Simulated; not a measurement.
## Field-gradient calculation of SiO2 (part 1 of 2)

System: SiO2 (36 atoms in the cell).
Method: DFT, PBE, plane waves, PAW, spin-polarised.

Some settings of this run were made unusual or wrong on purpose.

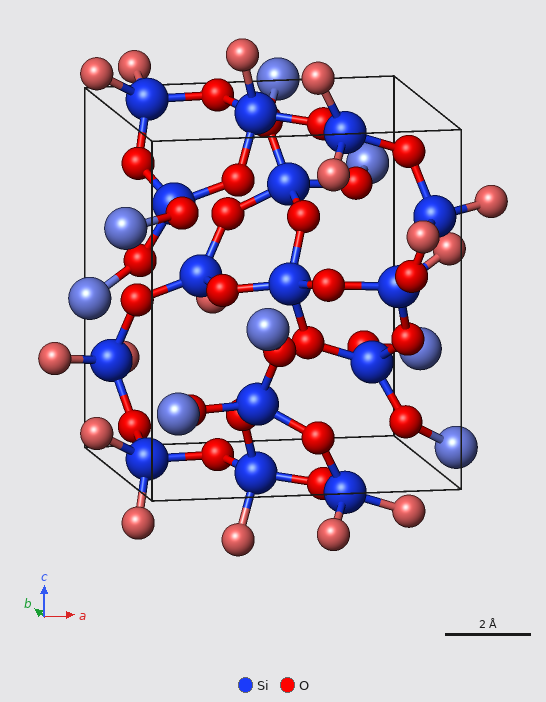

The input geometry (ball-and-stick view of the cell of the calculation, seen slightly off an axis; neighbours outside the cell are drawn fainter). Near neighbours in the crystal (not all of them lie inside the picture): Si has 4 O at 1.62 to 1.67 Å; O has 2 Si at 1.62 to 1.67 Å.

## Input file
```yaml
crystal:
  lattice:
    - [7.464, 0.0, 0.0]
    - [0.0, 7.464, 0.0]
    - [0.0, 0.0, 8.62]
  atoms:
    - { symbol: Si, position: [0.4301096747, 0.4301096747, 0.0] }
    - { symbol: Si, position: [0.0698903253, 0.9301096747, 0.25] }
    - { symbol: Si, position: [0.5698903253, 0.5698903253, 0.5] }
    - { symbol: Si, position: [0.9301096747, 0.0698903253, 0.75] }
    - { symbol: Si, position: [0.3740961031, 0.152187799, 0.2344320562] }
    - { symbol: Si, position: [0.347812201, 0.8740961031, 0.4844320562] }
    - { symbol: Si, position: [0.6259038969, 0.847812201, 0.7344320562] }
    - { symbol: Si, position: [0.652187799, 0.1259038969, 0.9844320562] }
    - { symbol: Si, position: [0.8740961031, 0.347812201, 0.5155679438] }
    - { symbol: Si, position: [0.847812201, 0.6259038969, 0.2655679438] }
    - { symbol: Si, position: [0.1259038969, 0.652187799, 0.0155679438] }
    - { symbol: Si, position: [0.152187799, 0.3740961031, 0.7655679438] }
    - { symbol: O, position: [0.3704353298, 0.3588996299, 0.1746251381] }
    - { symbol: O, position: [0.1411003701, 0.8704353298, 0.4246251381] }
    - { symbol: O, position: [0.6295646702, 0.6411003701, 0.6746251381] }
    - { symbol: O, position: [0.8588996299, 0.1295646702, 0.9246251381] }
    - { symbol: O, position: [0.8704353298, 0.1411003701, 0.5753748619] }
    - { symbol: O, position: [0.6411003701, 0.6295646702, 0.3253748619] }
    - { symbol: O, position: [0.1295646702, 0.8588996299, 0.0753748619] }
    - { symbol: O, position: [0.3588996299, 0.3704353298, 0.8253748619] }
    - { symbol: O, position: [0.1511079951, 0.1301533217, 0.2263218185] }
    - { symbol: O, position: [0.3698466783, 0.6511079951, 0.4763218185] }
    - { symbol: O, position: [0.8488920049, 0.8698466783, 0.7263218185] }
    - { symbol: O, position: [0.6301533217, 0.3488920049, -0.0236781815] }
    - { symbol: O, position: [0.6511079951, 0.3698466783, 0.5236781815] }
    - { symbol: O, position: [0.8698466783, 0.8488920049, 0.2736781815] }
    - { symbol: O, position: [0.3488920049, 0.6301533217, 1.0236781815] }
    - { symbol: O, position: [0.1301533217, 0.1511079951, 0.7736781815] }
    - { symbol: O, position: [0.4246730537, 0.053828925, 0.3962916671] }
    - { symbol: O, position: [0.446171075, 0.9246730537, 0.6462916671] }
    - { symbol: O, position: [0.5753269463, 0.946171075, 0.8962916671] }
    - { symbol: O, position: [0.553828925, 0.0753269463, 0.1462916671] }
    - { symbol: O, position: [0.9246730537, 0.446171075, 0.3537083329] }
    - { symbol: O, position: [0.946171075, 0.5753269463, 0.1037083329] }
    - { symbol: O, position: [0.0753269463, 0.553828925, 0.8537083329] }
    - { symbol: O, position: [0.053828925, 0.4246730537, 0.6037083329] }
kpoints:
  mp_grid: { grid: [3, 3, 3] }
scf:
  occupations: { method: fermi_dirac, width: 0.02 }
  max_iter: 100
hamiltonian:
  xc: pbe
  pseudopotentials: { kind: paw }
output:
  forces: true
  stress: true
  populations: true
  efg: { quadrupole_moments_barn: { O: -0.02558 }, contact_densities: true }
magnetization:
  spin_polarized: true
  initial_magnetization: 1
```

Hardware: 4 threads of Intel Xeon (Granite Rapids), 160 GiB of memory available, shared host.

Launch command:
```bash
dft run input.yaml --threads 4 --pin off --max-ram 8192MiB --backend cpu --events-out ev --progress --plain --runs-dir out
```

## The program's output
```
Engine: dft, x86_64-unknown-linux-gnu
Pseudopotentials: kind: paw
Pseudopotential: Si, paw, valence charge 4, recommended cutoff 420 eV (normal), Si.paw
Pseudopotential: O, paw, valence charge 6, recommended cutoff 420 eV (normal), O.paw
Functional definition: PBE
  parameter kappa = 0.804
  parameter beta = 0.06672455060314922
  exchange = pbe_x(kappa = kappa, mu = beta*pi^2/3)
  correlation = pbe_c(beta = beta)
Crystal: 36 atoms, lattice volume = 480.231 Å³
Basis set: ecut = 420 eV, 9341 PW (Γ), exchange–correlation on 100×100×120 points (8 copies of the dense FFT grid, shifted against one another)
Bands: 133, of which v1, the nominal top of the filled ones, is band 96 counted from 1 (95 counted from 0)
Symmetry: 8 space group operations
Space group: P41212 (ITA 92), of the structure as read, at distance tolerance 7.8e-5 Å
Magnetic group: BNS 92.111 (UNI 771), of the structure as read, at distance tolerance 7.8e-5 Å
k-points: 6 of 27
Non-local potential: Si, projectors of the file, l = 0: 2, l = 1: 2, l = 2: 2
Non-local potential: O, projectors of the file, l = 0: 2, l = 1: 2, l = 2: 1
PAW form: soft (Blöchl's): semilocal exchange-correlation on the pseudo side does not see the compensation charge
PAW one-centre angular grid: Si, 110 points (default); XC on 64 Gauss nodes
PAW one-centre angular grid: O, 110 points (default); XC on 64 Gauss nodes
Initial density: superposition of atomic densities (chi_scale 0.1, normalization cell, long waves kept (reshape's long-wave potential 0.05 eV rms))
Starting moments: Σ|m| = 1 μB on 36 of 36 sites
Initial wavefunctions: pseudopotential atomic-orbital guess
Functional: x = pbe(κ = 0.804, μ = 0.2195149727645171), c = pbe(β = 0.06672455060314922)
SCF iter   1: F=—  HF=-21292.470610 eV  |F-HF|=—  |Δ(HF+E_count)|=         —  Δρ=6.15e-2 (↑6.15e-2 ↓6.13e-2)  dr2=6.95e1  dr2_m=4.78e-3  M=1.000 μB ∫|m|=1.000 μB  β_m=1.00  ethr=3.10e-3  ⟨swp⟩=6.0  Hψ=7610  notcnv=0  defer=80
preconditioner: auto → Kerker (q_TF=auto, 2.342 Å⁻¹)  [metal: Δε(μ)=0.021 eV  Ē_g=13.269 eV  σ=0.020 eV  W_gap=0.25  n_scr=90 (ndim 8)  ℏωp=20.3 eV  f_vac=0.067  D(μ)=19.89/eV (n_scr^D=154)]
spin=Collinear: Kerker preconditioning applied to the charge; magnetization (m = ρ↑ − ρ↓) channel mixes plain (no charge-response kernel on spin).
SCF iter   2: F=—  HF=-21280.803993 eV  |F-HF|=—  |Δ(HF+E_count)|=         —  Δρ=3.57e-2 (↑3.34e-2 ↓3.57e-2)  dr2=2.43e1  dr2_m=1.96e-2  M=0.000 μB ∫|m|=0.093 μB  β_m=0.30  ethr=3.10e-3  ⟨swp⟩=3.0  Hψ=3132  notcnv=0  defer=351
Mixer restart at iter 2: flushing history
preconditioner: auto → Resta (q_TF=auto, 2.342 Å⁻¹)  ε∞=3.0  [insulator: Δε(μ)=5.192 eV  Ē_g=16.408 eV  σ=0.020 eV  W_gap=1.00  n_scr=90 (ndim 8)  ℏωp=23.5 eV  f_vac=0.064  D(μ)=0.00/eV (n_scr^D=0)  ε∞_Penn≈3.0]
spin=Collinear: Resta preconditioning applied to the charge; magnetization (m = ρ↑ − ρ↓) channel mixes plain (no charge-response kernel on spin).
SCF iter   3: F=—  HF=-21275.856077 eV  |F-HF|=—  |Δ(HF+E_count)|=    4.95e0  Δρ=2.10e-2 (↑2.04e-2 ↓2.10e-2)  dr2=7.77e0  dr2_m=9.89e-3  M=0.000 μB ∫|m|=0.084 μB  β_m=0.30  ethr=3.10e-3  ⟨swp⟩=2.4  Hψ=2546  notcnv=0  defer=357
SCF iter   4: F=—  HF=-21274.300318 eV  |F-HF|=—  |Δ(HF+E_count)|=    1.56e0  Δρ=1.22e-2 (↑1.22e-2 ↓1.14e-2)  dr2=1.45e0  dr2_m=4.91e-3  M=0.000 μB ∫|m|=0.070 μB  β_m=0.30  ethr=3.10e-3  ⟨swp⟩=2.9  Hψ=2712  notcnv=0  defer=365
SCF iter   5: F=—  HF=-21274.174057 eV  |F-HF|=—  |Δ(HF+E_count)|=   1.26e-1  Δρ=1.84e-3 (↑1.74e-3 ↓1.84e-3)  dr2=5.17e-2  dr2_m=2.77e-3  M=0.000 μB ∫|m|=0.045 μB  β_m=0.30  ethr=7.57e-4  ⟨swp⟩=2.7  Hψ=2225  notcnv=0  defer=365
SCF iter   6: F=—  HF=-21274.198301 eV  |F-HF|=—  |Δ(HF+E_count)|=   2.42e-2  Δρ=1.49e-3 (↑1.49e-3 ↓1.47e-3)  dr2=2.78e-2  dr2_m=1.47e-3  M=0.000 μB ∫|m|=0.034 μB  β_m=0.30  ethr=2.69e-5  ⟨swp⟩=2.2  Hψ=1893  notcnv=0  defer=368
SCF iter   7: F=—  HF=-21274.233663 eV  |F-HF|=—  |Δ(HF+E_count)|=   3.54e-2  Δρ=6.40e-4 (↑4.06e-4 ↓6.40e-4)  dr2=1.70e-3  dr2_m=7.80e-4  M=0.000 μB ∫|m|=0.026 μB  β_m=0.30  ethr=1.45e-5  ⟨swp⟩=3.0  Hψ=2244  notcnv=0  defer=368
SCF iter   8: F=—  HF=-21274.234184 eV  |F-HF|=—  |Δ(HF+E_count)|=   5.22e-4  Δρ=4.13e-4 (↑3.28e-4 ↓4.13e-4)  dr2=6.65e-4  dr2_m=4.19e-4  M=0.000 μB ∫|m|=0.020 μB  β_m=0.30  ethr=8.85e-7  ⟨swp⟩=2.1  Hψ=2382  notcnv=0  defer=368
Mixer restart at iter 8: flushing history
spin-set hold released at iteration 8 (site moments contracting): the magnetisation degrees of freedom join the quasi-Newton model from the next iteration; the mixer history was flushed
SCF iter   9: F=—  HF=-21274.234652 eV  |F-HF|=—  |Δ(HF+E_count)|=   4.67e-4  Δρ=3.03e-4 (↑2.38e-4 ↓3.03e-4)  dr2=3.74e-4  dr2_m=2.25e-4  M=0.000 μB ∫|m|=0.015 μB  β_m=0.65  ethr=3.46e-7  ⟨swp⟩=1.0  Hψ=1228  notcnv=0  defer=368
SCF iter  10: F=—  HF=-21274.235449 eV  |F-HF|=—  |Δ(HF+E_count)|=   7.97e-4  Δρ=2.90e-5 (↑2.90e-5 ↓2.43e-5)  dr2=1.57e-5  dr2_m=4.32e-7  M=0.000 μB ∫|m|=0.002 μB  β_m=0.82  ethr=1.95e-7  ⟨swp⟩=2.0  Hψ=2305  notcnv=0  defer=368
SCF iter  11: F=—  HF=-21274.236785 eV  |F-HF|=—  |Δ(HF+E_count)|=   1.34e-3  Δρ=2.02e-5 (↑2.02e-5 ↓1.98e-5)  dr2=6.26e-6  dr2_m=8.25e-9  M=0.000 μB ∫|m|=0.000 μB  β_m=0.70  ethr=8.18e-9  ⟨swp⟩=2.0  Hψ=2686  notcnv=0  defer=368
SCF iter  12: F=—  HF=-21274.236785 eV  |F-HF|=—  |Δ(HF+E_count)|=   4.75e-8  Δρ=5.40e-6 (↑4.90e-6 ↓5.40e-6)  dr2=3.62e-7  dr2_m=1.78e-8  M=0.000 μB ∫|m|=0.000 μB  β_m=0.85  ethr=3.26e-9  ⟨swp⟩=2.0  Hψ=2131  notcnv=0  defer=368
SCF iter  13: F=—  HF=-21274.236785 eV  |F-HF|=—  |Δ(HF+E_count)|=   2.28e-7  Δρ=2.37e-6 (↑1.92e-6 ↓2.37e-6)  dr2=6.18e-8  dr2_m=3.27e-9  M=0.000 μB ∫|m|=0.000 μB  β_m=0.86  ethr=5.21e-11  ⟨swp⟩=15.7  Hψ=9697  notcnv=0
SCF iter  14: F=—  HF=-21274.236785 eV  |F-HF|=—  |Δ(HF+E_count)|=   2.16e-8  Δρ=1.57e-6 (↑1.57e-6 ↓1.37e-6)  dr2=3.04e-8  dr2_m=3.31e-10  M=0.000 μB ∫|m|=0.000 μB  β_m=0.70  ethr=3.22e-11  ⟨swp⟩=4.2  Hψ=4519  notcnv=0
SCF iter  15: F=-21274.236785 eV  HF=-21274.236785 eV  |F-HF|=6.84e-10  |Δ(HF+E_count)|=   6.77e-9  Δρ=2.18e-7 (↑2.18e-7 ↓2.05e-7)  dr2=4.74e-10  dr2_m=7.09e-11  M=0.000 μB ∫|m|=0.000 μB  ethr=1.59e-11  ⟨swp⟩=3.0  Hψ=3660  notcnv=0
SCF 1 converged in 15 iterations: F = -21274.236785 eV  dr2 = 4.74e-10
  greatest PAW one-centre occupation: 0.868 electrons in one spin orbital (limit 2), on the O atom at site 24 (counted from 0), in its partial waves of l = 0
```

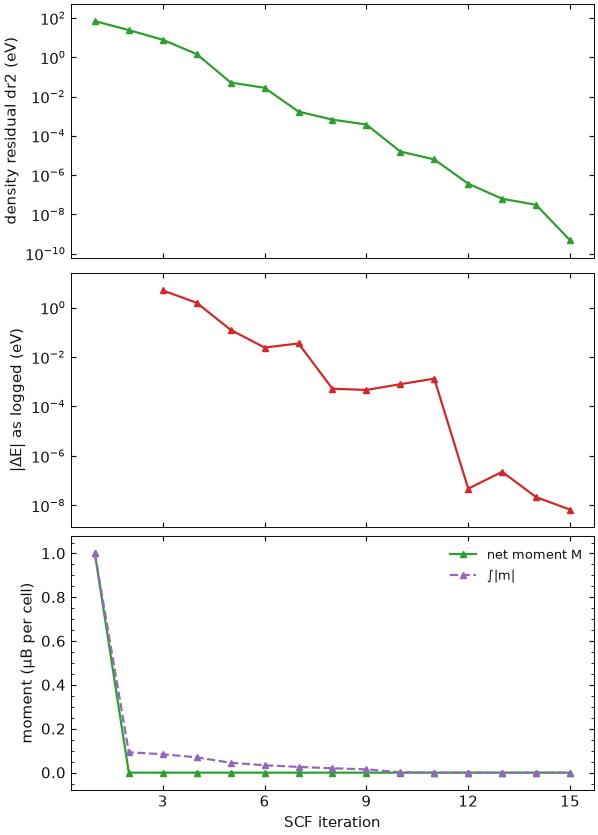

Convergence of the self-consistent field: density residual dr2, size of the energy change and magnetic moment against the SCF iteration. The residual falls at every step. The net moment goes from 1.0 to 0.0 μB per cell, and ∫|m| falls to zero.

```
WARN: the starting moments were not kept: the SCF closed with an absolute magnetisation of 1.7e-5 μB, where they sum to 1 μB in size (36 sites). That is at most 0.1 of that sum. Measured as dr2_m measures the in/out step, that magnetisation stands 9.6e-12 eV from none, at or under the dr2_threshold of 1.0e-7 eV: it is no larger than a step whose dr2_m would equal this threshold. The system may hold no moment; this SCF shows only that its start led to no more than that. To try another start: raise the starting moments (crystal.atoms[].spin, magnetization.per_species, magnetization.initial_magnetization, or on a non-collinear deck that types none of these the spinor_matrix: blocks that start its atoms; where the total moment is fixed, keep their sum and leave initial_magnetization as it is; typed ones take the place of any that the run laid by itself, positive ones on a crystal's lanthanoids without a Hubbard term where scf.initial_density.shell_occupations: [] is typed) or, if the notice of its spin-set hold's release reads "site moments contracting" or "site moments show no strong build", lengthen the hold (scf.mixing.spin_hold: { on: { confirm: 4 } }). Each may lead to a state that holds a moment. A second SCF, from the converged charge density, with the starting moments and any scf.initial_density.shell_occupations laid on it anew, would have followed, and was not run: the deck does not ask for one (magnetization.retry_lost_moments is false, the default). To let it run, set magnetization.retry_lost_moments: true and run the deck again, where that key's refused combinations let it; where memory then withholds it, that run's warning says so.
SCF converged after 15 iterations
Magnetization: 0.0000 μB (96.0000 up, 96.0000 down)
Absolute magnetization: 0.0000 μB (∫|ρ↑−ρ↓|, with the PAW one-centre terms)
Spin contamination: 0.0000 ħ² per cell (⟨S²⟩ above its minimum at these occupations)
Per-site moments (μB) at R_I (Å): [(6.752363771952078e-8, 0.6700519777837617), (6.752363765667963e-8, 0.6700519777837615), (6.752363771705541e-8, 0.6700519777837615), (6.752363766501022e-8, 0.6700519777837614), (4.6887291167546087e-8, 0.6687278364523594), (4.6887291274054756e-8, 0.668727836452359), (4.688729109636016e-8, 0.6687278364523588), (4.6887291218207504e-8, 0.6687278364523592), (4.688729125183653e-8, 0.6687278364523594), (4.6887291214349984e-8, 0.668727836452359), (4.6887291180700495e-8, 0.668727836452359), (4.688729119019365e-8, 0.668727836452359), (-2.870199384621346e-7, 0.6711281281444191), (-2.8701993848524694e-7, 0.6711281281444191), (-2.8701993836793356e-7, 0.6711281281444196), (-2.870199384572673e-7, 0.6711281281444195), (-2.870199384816593e-7, 0.671128128144419), (-2.8701993853458756e-7, 0.6711281281444196), (-2.870199385411866e-7, 0.6711281281444196), (-2.8701993856877296e-7, 0.6711281281444191), (-3.2196983135654813e-7, 0.6700519777837615), (-3.219698312556979e-7, 0.6700519777837615), (-3.219698313608643e-7, 0.6700519777837618), (-3.2196983128028277e-7, 0.6700519777837617), (-3.219698314843615e-7, 0.6700519777837615), (-3.2196983132407797e-7, 0.6700519777837618), (-3.219698314014455e-7, 0.6700519777837618), (-3.2196983133872126e-7, 0.6700519777837614), (-2.683208333538096e-7, 0.6687278364523594), (-2.683208334477798e-7, 0.668727836452359), (-2.683208334496435e-7, 0.6687278364523588), (-2.683208334942678e-7, 0.6687278364523592), (-2.683208334588581e-7, 0.6687278364523594), (-2.6832083345276787e-7, 0.668727836452359), (-2.683208335259799e-7, 0.668727836452359), (-2.683208334495192e-7, 0.668727836452359)]
Free energy (F): -21274.236785 eV
Harris-Foulkes:  -21274.236785 eV  (|F-HF|=6.84e-10)
Internal energy: -21274.236785 eV  (E = F + TS)
E sigma→0 (E₀):  -21274.236785 eV
Fermi energy:    4.367046 eV
--- Per-component energies (eV) ---
  E_band       = -877.353298
  E_kinetic    = 4829.183505
  E_local      = -12827.997449  (includes V_loc(G=0)·N_el)
  E_nonlocal   = 1442.391317
  E_hartree    = 4720.367101
  E_xc         = -2455.120258
  E_vxc        = -2850.442279  (∫ρ·V_xc dr)
  E_paw        = -9967.812118  (= ΣΔE_a)
  E_vpaw       = -911.283179  (= ΣTr[D̂ρ^β])
  E_aug_tail   = 0.060951  (compensation charges beyond the density's cutoff)
  E_ewald      = -7015.309836
  E_smearing   = -0.000000  (= −TS)
  E_closure    = -0.000000  (closes the sum)
  Σ components = -21274.236785   (vs F -21274.236785, Δ=0.00e0)
--- Forces (eV/Å), atoms counted from 1 ---
  atom   1  Si     0.00907511     0.00907511     0.00000000
  atom   2  Si    -0.00907511     0.00907511     0.00000000
  atom   3  Si    -0.00907511    -0.00907511     0.00000000
  atom   4  Si     0.00907511    -0.00907511     0.00000000
  atom   5  Si     0.00556539    -0.00251654    -0.00446959
  atom   6  Si     0.00251654     0.00556539    -0.00446959
  atom   7  Si    -0.00556539     0.00251654    -0.00446959
  atom   8  Si    -0.00251654    -0.00556539    -0.00446959
  atom   9  Si     0.00556539     0.00251654     0.00446959
  atom  10  Si     0.00251654    -0.00556539     0.00446959
  atom  11  Si    -0.00556539    -0.00251654     0.00446959
  atom  12  Si    -0.00251654     0.00556539     0.00446959
  atom  13  O     -0.00295943    -0.00398345     0.00336687
  atom  14  O      0.00398345    -0.00295943     0.00336687
  atom  15  O      0.00295943     0.00398345     0.00336687
  atom  16  O     -0.00398345     0.00295943     0.00336687
  atom  17  O     -0.00295943     0.00398345    -0.00336687
  atom  18  O      0.00398345     0.00295943    -0.00336687
  atom  19  O      0.00295943    -0.00398345    -0.00336687
  atom  20  O     -0.00398345    -0.00295943    -0.00336687
  atom  21  O     -0.00274876    -0.00198422     0.00327160
  atom  22  O      0.00198422    -0.00274876     0.00327160
  atom  23  O      0.00274876     0.00198422     0.00327160
  atom  24  O     -0.00198422     0.00274876     0.00327160
  atom  25  O     -0.00274876     0.00198422    -0.00327160
  atom  26  O      0.00198422     0.00274876    -0.00327160
  atom  27  O      0.00274876    -0.00198422    -0.00327160
  atom  28  O     -0.00198422    -0.00274876    -0.00327160
  atom  29  O     -0.00209749    -0.00580544     0.00445855
  atom  30  O      0.00580544    -0.00209749     0.00445855
  atom  31  O      0.00209749     0.00580544     0.00445855
  atom  32  O     -0.00580544     0.00209749     0.00445855
  atom  33  O     -0.00209749     0.00580544    -0.00445855
  atom  34  O      0.00580544     0.00209749    -0.00445855
  atom  35  O      0.00209749    -0.00580544    -0.00445855
  atom  36  O     -0.00580544    -0.00209749    -0.00445855
  max |Σ_I F_I| component: 4.34e-18 eV/Å
--- Stress (GPa, compression-positive) ---
        6.506794       0.000000       0.000000
        0.000000       6.506794       0.000000
        0.000000       0.000000       6.719700
  P = ⅓ Tr σ = 6.5778 GPa (65.778 kbar)
```

Time and hardware: the run behind this (36 atoms in its input) took 27 s (wall time) on 4 threads of Intel Xeon 6975P-C (Granite Rapids). The machine was shared with other jobs. The program was a development build.
